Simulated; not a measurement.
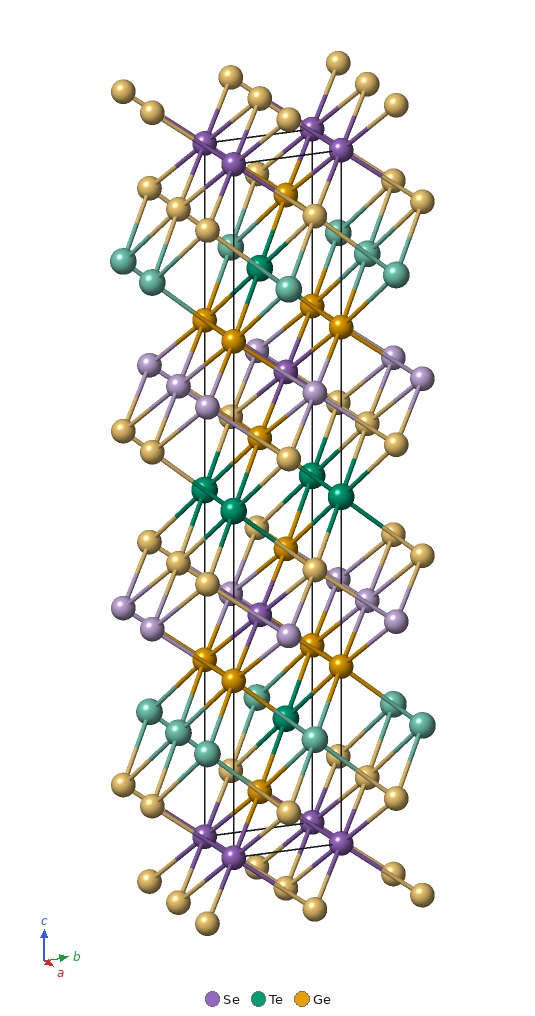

Ball-and-stick drawing of the structure, looking slightly off an axis. Thin lines show the conventional unit cell, with boundary atoms drawn in all their periodic places. Periodic images bonded to atoms of the box are shown as well, in fainter colours.

Ge2TeSe, space group R-3m (No. 166), a = 4.109 Å, b = 4.109 Å, c = 20.035 Å, α = 90.00°, β = 90.00°, γ = 120.00°. Origin of the cell: a structure type filled with these elements by a generator (whether the compound takes this form wasn't checked). Earlier steps of the study may have refined or changed the cell and positions. It went into a calculation with the program.

This one geometry was computed with an electronic-structure code (DFT, plane waves, PAW) at three levels of theory: r2SCAN, PBE with spin-orbit coupling and PBE. It was relaxed beforehand with r2SCAN.

> How does the band gap change with the level of theory?

PBE with spin-orbit coupling: a gap of 0.18 eV, direct; PBE: a gap of 0.25 eV, direct; r2SCAN: a gap of 0.29 eV, indirect.

> Collect the results in a table.

| level | cutoff (eV) | k-mesh of the run's cell | gap (eV) | pressure (GPa) |
| --- | --- | --- | --- | --- |
| r2SCAN | 500 | 8×8×8 | 0.29 | -0.1 |
| PBE with spin-orbit coupling | 420 | 8×8×8 | 0.18 | 1.1 |
| PBE | 420 | 8×8×8 | 0.25 | 1.1 |

Gaps are taken on the k-mesh, the band path or extra points of each run.

Time and hardware: 3 timed runs behind this (inputs of 4 atoms) needed 17 to 48 s of wall time each, on 2 threads (processor not recorded). For example: PBE band structure, 17 s; r2SCAN single point, 27 s. Each time covers all that its run computed. The program was a development build.
